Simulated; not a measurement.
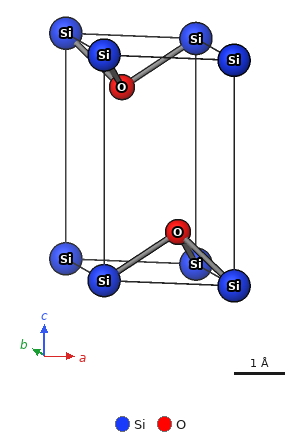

Normal modes of solid SiO$_{2}$ (a generated structure), space group P-3m1 (No. 164), at the zone centre. Style: ball-and-stick. Shown: the cell of the calculation, slightly off an axis.

These are results of DFT PBE+D3(BJ), scalar-relativistic, plane waves, PAW, not measurements. Settings: plane-wave cutoff 420 eV; k-point mesh 12 × 12 × 6; occupations fixed; no spin polarisation.

Frequencies are those without the non-analytic (LO–TO) term.

> Which optical modes does it have, at what frequencies, and is it stable there?

The calculation's cell holds 3 atoms, so there are 6 optical modes, in 4 levels. The optical modes span E_g + E_u + A₁g + A₂u. No level is unstable.

```csv
level,symmetry,frequency (cm⁻¹),activity
1,E_g,539,Raman-active
2,E_u,556,infrared-active
3,A₁g,693,Raman-active
4,A₂u,838,infrared-active
```

The displacement patterns (one member of each degenerate set):

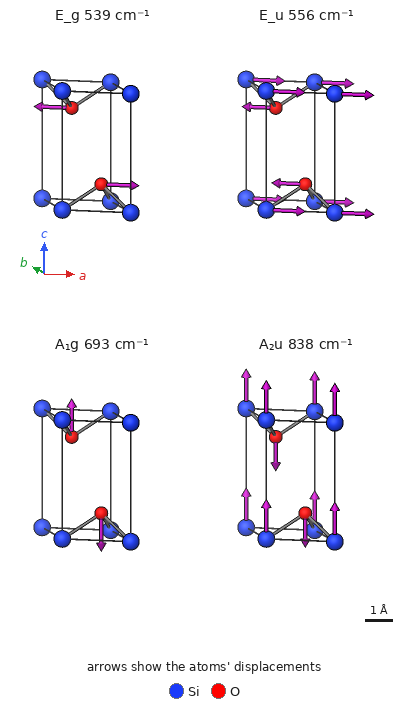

Cost: the PBE+D3(BJ) phonon run behind this needed 2.3 min on one thread of Intel Xeon 6975P-C (Granite Rapids), with a peak memory of 0.83 GiB. Command: `dft run input.yaml --threads 1 --pin off --max-ram 2560MiB --backend cpu --events-out ev --progress --plain --runs-dir out`. The host was shared, and the program was a development build.
